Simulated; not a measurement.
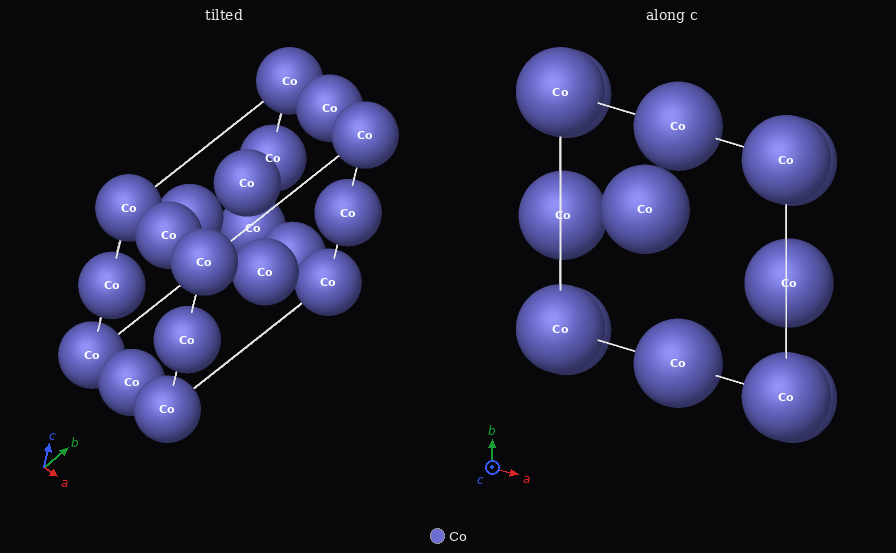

Structure drawing (spheres-only), viewed slightly off an axis and along the c axis. The box is the cell (the run's own, in a reduced setting); atoms on or close to its faces, edges and corners are drawn wherever they repeat. Cell: a = 4.390 Å, b = 4.457 Å, c = 4.474 Å, α = 60.18°, β = 61.19°, γ = 88.80°.

The element is cobalt. Apart from translations it has no symmetry (space group P1). The cell holds five atoms.

The structure is a known structure type with an atom taken out, added or moved, with the atoms shaken; no relaxation was done. A calculation with the program used it as input.

At this level of theory the cell isn't at rest (force components up to 1.2 eV/Å), so its distances can differ from those at equilibrium, the more so the softer the solid.

Time and hardware: the run behind this (5 atoms in its input) took 2.5 min of wall time on 2 threads (processor not recorded). The program was a development build.
